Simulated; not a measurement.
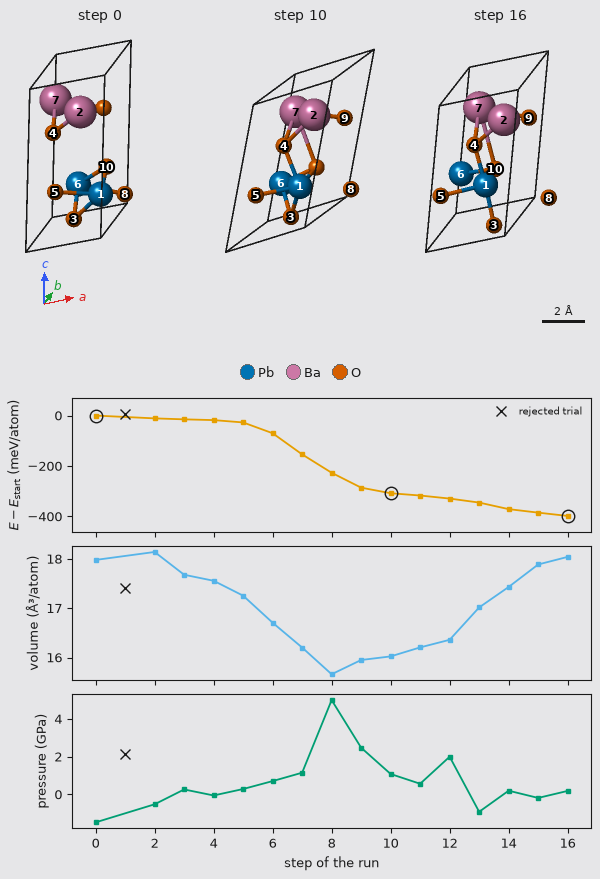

Frames of a relaxation of a crystal of BaPbO$_{3}$ (built on the BiSbTe3-160 type type), marked on the history of the run. A ball-and-stick model of the cell of the calculation, reduced to other axes, seen slightly off an axis. Lengths and directions refer to the drawn axes.

Case: shaken.

Method: DFT, PBEsol, plane waves, PAW. Set-up: plane-wave cutoff 420 eV; k-point mesh 6 × 4 × 6; occupations fermi dirac; smearing width 0.05 eV; no spin polarisation; cell and atoms relaxed; force threshold 0.01 eV/Å; at most 120 steps.

Question: What happens along the run?

Answer: The run was cut off at its time limit before it had confirmed the relaxation, so the last structure need not be the relaxed one. Pb6 moves most relative to the cell: 1.44 Å roughly along [−3 1 1]. Largest moves by element: Pb 1.44 Å, O 1.29 Å, Ba 0.92 Å. Cell: a 3.729 → 3.933 Å (+5.5 %), b 6.362 → 6.925 Å (+8.9 %), c 7.856 → 7.061 Å (−10.1 %), α 82.9° → 80.5°, β 76.5° → 72.0°, γ 88.5° → 87.2°. Volume +0.3 %. Some distances before and after: Pb6–O8 2.424 → 4.337 Å, O3–Pb6 2.408 → 4.317 Å, Pb1–O8 2.408 → 4.298 Å, Pb1–O3 2.509 → 4.337 Å. New bonds form: Ba2–O5 (3.99 → 3.02 Å), Ba7–O10 (4.05 → 3.09 Å), Pb1–O4 (3.76 → 2.03 Å), Pb6–O9 (3.84 → 2.02 Å). Bonds break: O3–Pb6 (2.41 → 4.32 Å), Pb1–O3 (2.51 → 4.34 Å), Pb1–O8 (2.41 → 4.30 Å), Pb6–O8 (2.42 → 4.34 Å). Among the angles between lasting bonds that change: O8–Pb6–O10 173.6° → 97.3°, O3–Pb1–O5 169.8° → 97.5°, Pb1–O3–Ba7 164.4° → 123.7°. The space group stays P1 (No. 1). After 15 accepted moves (16 points after the start) the energy has fallen by 398 meV per atom. Largest force component: 0.82 eV/Å at the start, 0.21 eV/Å at the end. The pressure goes from −1.48 to 0.19 GPa. The line search rejected the trial step at point 1 of the run, counted from 0. From step 0 to 10: Pb6 moves most (0.79 Å), volume −10.9 %, energy −308 meV per atom. From step 10 to 16: O atoms move most (0.87 Å), volume +12.6 %, energy −90.0 meV per atom.

```tsv
step	E − E(0), meV/atom	largest force component, eV/Å	pressure, GPa	volume, Å³/atom	note
0	0.00	0.8228	-1.48	17.979	
1	6.02	1.3183	2.15	17.416	rejected
2	-11.13	0.3427	-0.52	18.140	
3	-14.97	0.1111	0.26	17.678	
4	-17.99	0.0794	-0.05	17.556	
5	-27.23	0.2257	0.29	17.254	
6	-70.07	0.6776	0.71	16.705	
7	-153.91	1.1585	1.15	16.202	
8	-226.76	1.0809	5.00	15.660	
9	-285.80	0.5830	2.48	15.949	
10	-307.96	0.2224	1.08	16.022	
11	-317.01	0.3491	0.57	16.205	
12	-329.10	0.4980	2.00	16.359	
13	-344.96	0.5379	-0.92	17.015	
14	-370.96	0.1956	0.20	17.431	
15	-384.89	0.8480	-0.19	17.887	
16	-398.00	0.2146	0.19	18.041
```

Limits of the set-up: layers or molecules are held without a dispersion correction, so any spacing between them is unreliable.

Cost: the PBEsol relaxation behind this (10 atoms in its input) was stopped at its time limit after 25 min of wall time on 2 threads of Intel Xeon at 2.5 GHz (Skylake/Cascade Lake), with a peak memory of 0.9 GiB. Command: `dft run input.yaml --threads 2 --pin off --max-ram 2211MiB --backend cpu --events-out ev --progress --plain --runs-dir out`. The host was shared, so the time is rough. The program was a development build.
